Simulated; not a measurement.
The cell of SnO2 (P-3m1). Origin of the cell: the end point of a relaxation at fixed volume with DFT PBE+D3(BJ), scalar-relativistic, plane waves, PAW; the starting structure was generated, so it need not be a known form of this composition.

```yaml
crystal:
  lattice:
    - [3.19553, 0.00000, 0.00000]
    - [-1.59777, 2.76741, 0.00000]
    - [0.00000, 0.00000, 4.23554]
  atoms:
    - { symbol: Sn, position: [0.00000, 0.00000, 0.50000] }
    - { symbol: O, position: [0.33333, 0.66667, 0.73761] }
    - { symbol: O, position: [0.66667, 0.33333, 0.26239] }
```

Bond valence s = exp((R0 − d)/b), R0 fitted to published crystal structures with b = 0.37 Å, summed over all anions within 5 Å; R0 in Å: Sn4+–O 1.887.

> Calculate the bond-valence sums (anions within 5 Å).

```
site              x, y, z  formal valence  bond-valence sum  difference
 Sn1  0.000, 0.000, 0.500              +4              3.44       -0.56
  O1  0.333, 0.667, 0.738              −2              1.72       -0.28
```

The global instability index (root mean square of the differences over all atoms) is 0.40 v.u.: above 0.2, which by the usual rule of thumb marks a strained structure, or a parameter that doesn't suit the bond. Cells relaxed with PBE tend to have slightly long bonds, which would lower such sums; a cell held at other lengths needn't follow.

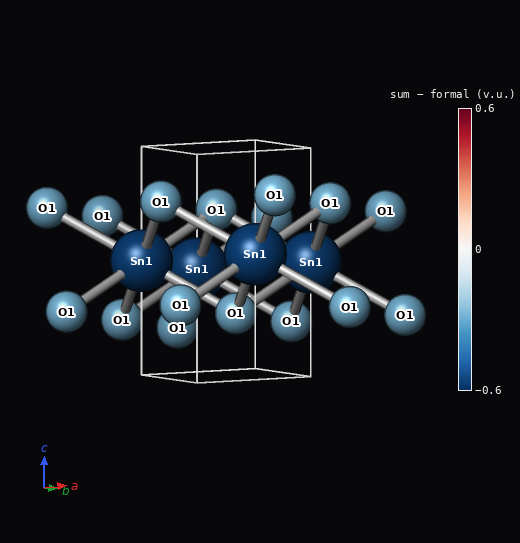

Atoms coloured by sum less the size of the formal valence, view from a free direction.

The PBE+D3(BJ) fixed-volume relaxation behind this (3 atoms in its input) needed 20 s of wall time on one thread of Arm Neoverse V2, with a peak memory of 0.35 GiB. Command: `dft run input.yaml --threads 1 --pin off --max-ram 2048MiB --backend cpu --events-out ev --progress --plain --runs-dir out`. The host was shared, and the program was a development build.
